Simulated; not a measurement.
Consider ZnCd3Te4.

Input file:

```
crystal:
  lattice:
    - [6.5024636074, 0.0, 0.0]
    - [0.0, 6.5024636074, 0.0]
    - [0.0, 0.0, 6.5024636074]
  atoms:
    - { symbol: Zn, position: [0.5, 0.5, 0.5] }
    - { symbol: Cd, position: [0.5, 0.0, 0.0] }
    - { symbol: Cd, position: [0.0, 0.0, 0.5] }
    - { symbol: Cd, position: [0.0, 0.5, 0.0] }
    - { symbol: Te, position: [0.7401629288, 0.2598370712, 0.7401629288] }
    - { symbol: Te, position: [0.7401629288, 0.7401629288, 0.2598370712] }
    - { symbol: Te, position: [0.2598370712, 0.2598370712, 0.2598370712] }
    - { symbol: Te, position: [0.2598370712, 0.7401629288, 0.7401629288] }
basis:
  ecutwfc: 420
kpoints:
  mp_grid: { grid: [4, 4, 4] }
hamiltonian:
  xc: pbe
scf:
  occupations: { method: gaussian, width: 0.02 }
output:
  forces: true
  stress: true
  eigenvalues: true
  write_density: true
  write_potential: true
  elf: true
  volumetric_format: npy
relax:
  adjacent_minimum: "off"
  f_tol: 0.01
  max_steps: 80
  cell: { stress_tol: 0.05 }
```

Run with:

```sh
dft run input.yaml --threads 1 --pin off --max-ram 2560MiB --backend cpu --events-out ev --progress --plain --runs-dir out
```

Below, planes, directions and counts refer to the conventional cell (a = 6.51 Å, b = 6.51 Å, c = 6.51 Å, α = 90.00°, β = 90.00°, γ = 90.00°).

The fields are those of the run's last geometry, not of the input's.

Space group P-43m; a structure generated by program, which may or may not match a known phase.

The calculation used an electronic-structure code, DFT PBE, scalar-relativistic, plane waves, PAW.

Predict the valence pseudo-density and electron localisation function between the atoms.

Answer. Zn–Te (2.70 Å): ρ is about 0.38 e/Å³ halfway, with its minimum of 0.33 e/Å³ about 1.2 Å from Zn; the ELF peaks at about 0.70 in the valence shell of Te, 1.2 Å from its nucleus, and is about 0.65 at the midpoint.
Cd–Te (2.86 Å): ρ is about 0.33 e/Å³ halfway; the ELF is about 0.50 at the midpoint and 0.15 at its lowest between the atoms.

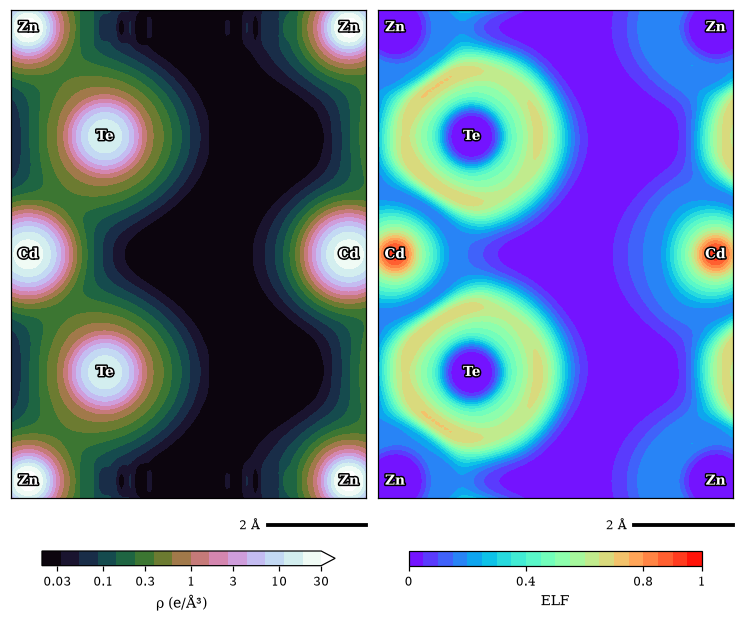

Computed valence pseudo-density and electron localisation function on the (011) plane of the conventional cell, in this order. 

The density is the valence pseudo-density of a PAW calculation; it isn't the true density close to the nuclei.

The PBE cell relaxation behind this (8 atoms in its input) took 1.7 min of wall time on one thread of Intel Xeon at 2.7 GHz, with a peak memory of 0.61 GiB. The host was shared with other jobs. The program was a development build.
